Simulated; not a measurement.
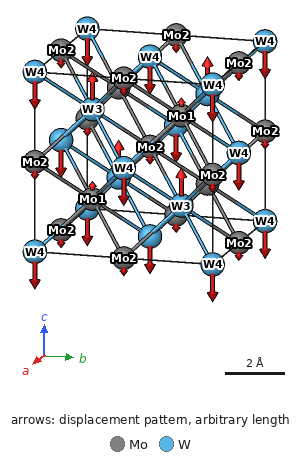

One vibrational mode of crystalline MoW (a generated structure) at the zone centre. Displacements are drawn as red arrows; their common scale and sign are arbitrary. A ball-and-stick model of the conventional cell (4 times the calculation's cell), seen slightly off an axis. Lengths and directions refer to the drawn axes.

Method: DFT PBE, scalar-relativistic, plane waves, PAW.

The input:
```yaml
crystal:
  lattice:
    - [0.0, 3.1729815916, 3.1729815916]
    - [3.1729815916, 0.0, 3.1729815916]
    - [3.1729815916, 3.1729815916, 0.0]
  atoms:
    - { symbol: Mo, position: [0.75, 0.75, 0.75] }
    - { symbol: Mo, position: [0.5, 0.5, 0.5] }
    - { symbol: W, position: [0.25, 0.25, 0.25] }
    - { symbol: W, position: [0.0, 0.0, 0.0] }
basis:
  ecutwfc: 420
kpoints:
  mp_grid: { grid: [12, 12, 12] }
hamiltonian:
  xc: pbe
scf:
  occupations: { method: fermi_dirac, width: 0.15 }
output:
  eigenvalues: true
phonons:
  method: dfpt
  eigenvectors: true
  qmesh: [2, 2, 2]
  temperatures: { t_max: 1000, t_step: 100 }
  qpath:
    path:
      - [[0.0, 0.0, 0.0], [0.5, 0.0, 0.5], [0.625, 0.25, 0.625]]
      - [[0.375, 0.375, 0.75], [0.0, 0.0, 0.0], [0.5, 0.5, 0.5], [0.5, 0.25, 0.75], [0.5, 0.0, 0.5]]
    npoints: 8
```

Launched with:
```bash
dft run input.yaml --threads 1 --pin off --max-ram 2560MiB --backend cpu --events-out ev --progress --plain --runs-dir out
```

The frequencies depend somewhat on the k-mesh and the smearing.

What mode is this, and where does it lie in the spectrum?

Answer. This is the T₂g mode (triply degenerate; one member of the set is drawn) at 4.89 THz, the lowest optical level, Raman-active by symmetry. All motion is along c; atoms of one kind move against one another, with no net shift of any sublattice; the kinetic energy is shared as W 95 %, Mo 5 %.

The PBE phonon run behind this took 33 min (wall time) on one thread of Intel Xeon at 2.5 GHz (Skylake/Cascade Lake), with a peak memory of 1.9 GiB. The host was shared, so the time is rough. The program was a development build.
